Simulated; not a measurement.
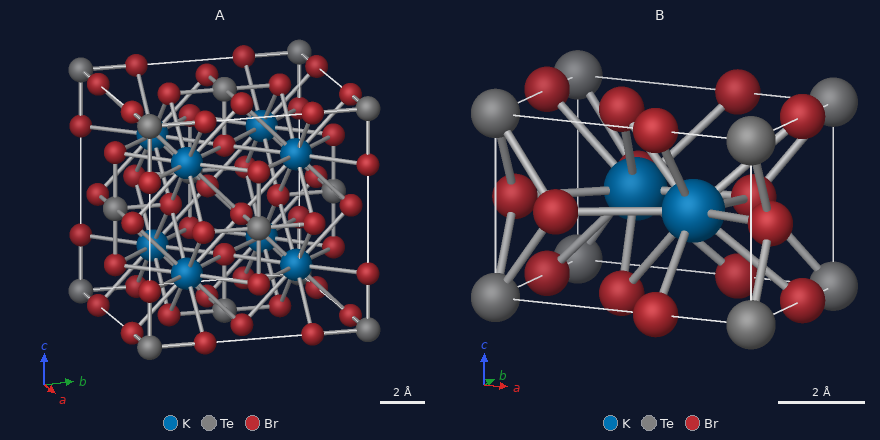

Two structures of K$_{2}$TeBr$_{6}$, each relaxed to rest (conventional cells in solid outline, small ones repeated, not to one scale). Method: DFT PBEsol, scalar-relativistic, plane waves, PAW, without spin polarisation.

Identify the two structures.

A: 36 atoms a cell on a face-centred cubic lattice, Fm-3m. B: 9 atoms a cell on a primitive hexagonal lattice, P-62m.

What is the energy order of the two?

A is lower, by 162 meV/atom at this level of theory (energies at zero smearing). Volumes: A 33.3, B 28.5 Å³/atom.

One or both may be structure types tried for this composition rather than known phases.

Time and hardware: of two timed runs behind this (PBEsol cell relaxation), the shorter took 2.5 min of wall time and the longer 3 min, on one thread of Arm Neoverse V1. Shared hosts; development build.
